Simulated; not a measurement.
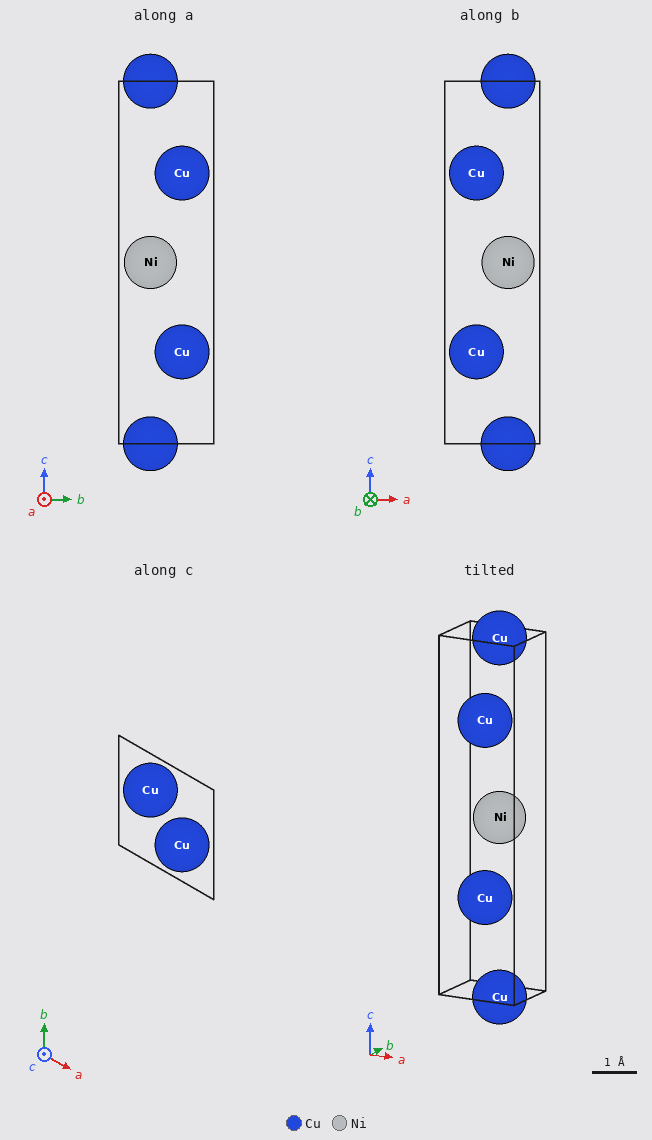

Structure drawing (spheres-only), viewed along the a axis, along the b axis, along the c axis and slightly off an axis. The conventional unit cell is drawn as a box.

Lattice parameters: a = 2.532 Å, b = 2.532 Å, c = 8.382 Å, α = 90.00°, β = 90.00°, γ = 120.00°. Put a along x and b in the xy plane.

> Transcribe the picture into a POSCAR file, with free fractional coordinates to two decimals.

```
Cu Ni
1.0
     2.532    0.000    0.000
    -1.266    2.193    0.000
     0.000    0.000    8.382
Cu Ni
3 1
Direct
  0.3333 0.6667 0.75
  0.3333 0.6667 0.25
  0.6667 0.3333 0.00
  0.6667 0.3333 0.50
```

It goes back to a structure type filled with these elements by a generator (whether the compound takes this form wasn't checked). Earlier steps of the study may have refined or changed the cell and positions. It went into a calculation with the program.

The PBE single point behind this (4 atoms in its input) needed 4.6 min on one thread of Intel Xeon at 2.5 GHz (Skylake/Cascade Lake), with a peak memory of 0.84 GiB. The host was shared with other jobs. The program was a development build.
